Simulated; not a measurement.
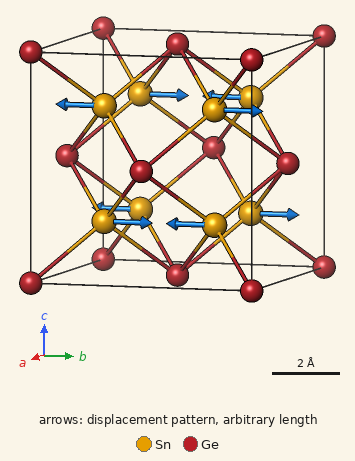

One vibrational mode of solid Sn₂Ge (a generated structure) at the zone centre. The blue arrows are the displacements of the atoms (eigenvector over the root of the mass), of arbitrary overall length and sign. A ball-and-stick model of the conventional cell (4 times the calculation's cell), seen slightly off an axis. Lengths and directions refer to the drawn axes.

All numbers below come from an electronic-structure code, DFT PBE, scalar-relativistic, plane waves, PAW. (plane-wave cutoff 420 eV; k-point mesh 12 × 12 × 12; occupations fermi dirac; smearing width 0.15 eV; no spin polarisation)

The frequencies depend somewhat on the k-mesh and the smearing.

**Give the symmetry, activity and frequency of this mode.**

This is the T₂g mode (triply degenerate; one member of the set is drawn) at 83 cm⁻¹, the lowest optical level, Raman-active by symmetry. The Ge atoms stay at rest; atoms of one kind move against one another, with no net shift of their sublattice.

The PBE phonon run behind this needed 39 min of wall time on 2 threads of virtual AMD Turin (Zen 5), with a peak memory of 5.7 GiB. The host was shared, so the time is rough. The program was a development build.
